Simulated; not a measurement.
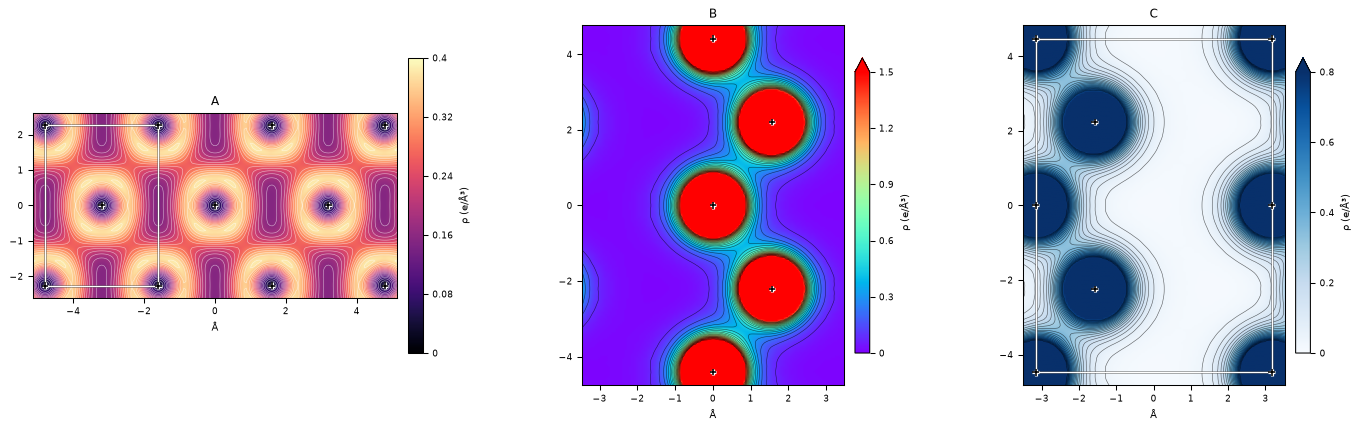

The valence charge density (pseudo) of 3 systems, each on a plane through atoms (crosses mark nuclei in the plane).

Method: DFT, PBE, plane waves (420 eV) with PAW, scalar-relativistic.

System 1: Si, the (011) plane of the conventional cell. Space group Im-3m; set up as Si, bcc; a generated structure, not necessarily the stable one; changed on purpose from its base cell (volume × 1.12); computed pressure about −8 GPa in this cell.

```
Si
1.0
     3.19880    0.00000    0.00000
     0.00000    3.19880    0.00000
     0.00000    0.00000    3.19880
Si
2
Direct
  0.00000 0.00000 0.00000
  0.50000 0.50000 0.50000
```

System 2: Au, the (101) plane of the conventional cell. Space group Fd-3m; set up as Au, diamond; a generated structure, not necessarily the stable one; changed on purpose from its base cell (volume × 1.04).

```xyz
8
Lattice="6.2410 0.0000 0.0000 0.0000 6.2410 0.0000 0.0000 0.0000 6.2410" Properties=species:S:1:pos:R:3 pbc="T T T"
Au    4.6808    1.5603    1.5603
Au    1.5603    4.6808    1.5603
Au    1.5603    1.5603    4.6808
Au    4.6808    4.6808    4.6808
Au    3.1205    0.0000    0.0000
Au    0.0000    3.1205    0.0000
Au    0.0000    0.0000    3.1205
Au    3.1205    3.1205    3.1205
```

System 3: Se, the (110) plane of the conventional cell. Space group Fd-3m; set up as Se, diamond; a generated structure, not necessarily the stable one; a base cell at its own volume.

```
Se
1.0
     6.33409    0.00000    0.00000
     0.00000    6.33409    0.00000
     0.00000    0.00000    6.33409
Se
8
Direct
  0.75000 0.25000 0.25000
  0.25000 0.75000 0.25000
  0.25000 0.25000 0.75000
  0.75000 0.75000 0.75000
  0.50000 0.00000 0.00000
  0.00000 0.50000 0.00000
  0.00000 0.00000 0.50000
  0.50000 0.50000 0.50000
```

Q: Match each panel to its system.

A: Panel A is system 1, Si: the plane holds Si. Si–Si (2.77 Å): ρ is about 0.27 e/Å³ halfway. Panel B is system 2, Au: the plane holds Au. Au–Au (2.70 Å): ρ at the midpoint is about 0.4 e/Å³. Panel C is system 3, Se: the plane holds Se. Se–Se (2.74 Å): the density is about 0.33 e/Å³ at the midpoint.

Timing: 3 timed runs behind this (PBE equation of state) took 2 to 8.5 s of wall time each, on one thread of Intel Xeon Platinum 8259CL (Skylake/Cascade Lake). Launch command: `dft run input.yaml --threads 1 --pin off --max-ram 3584MiB --backend cpu --events-out ev --progress --plain --runs-dir out`. The hosts were shared with other jobs. The program was a development build.
